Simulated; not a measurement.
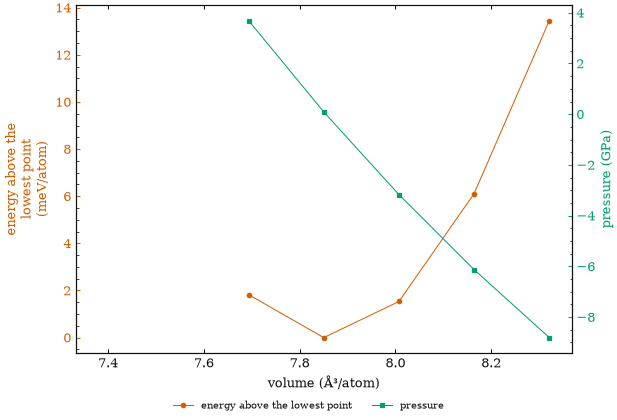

The figure shows the energy above the lowest point and pressure against volume for CO, space group Fm-3m (No. 225) (one of a set of cubic test structures, which need not be the stable phase).

Computed with a development build: equation of state of a cubic crystal from periodic Kohn-Sham density functional theory without spin, third-order Birch-Murnaghan fit to the free energies; pressure corrected for the finite basis. Level: PBE.

- structure type: rock salt
- atoms in cell: 2
- space group number: 225
- lattice centring: face-centred primitive
- k mesh: 47×47×47
- occupation method: Fermi–Dirac
- occupation width: 0.06123 eV
- wave cutoff: 420 eV
- datasets: soft-1 PAW
- density tolerance: 1e−07 eV
- bands: 9
- density cutoff ratio: 4
- search for lower states: default

The points at volume 7.3793 Å³/atom and 7.5363 Å³/atom are left out of the plot. What values does the calculation give there?

```
volume (Å³/atom)  energy above the lowest point (meV/atom)  pressure (GPa)
          7.3793                                      17.0            12.0
          7.5363                                       7.4             7.7
```

Limits of the calculation: cubic model structure, not the ambient form.
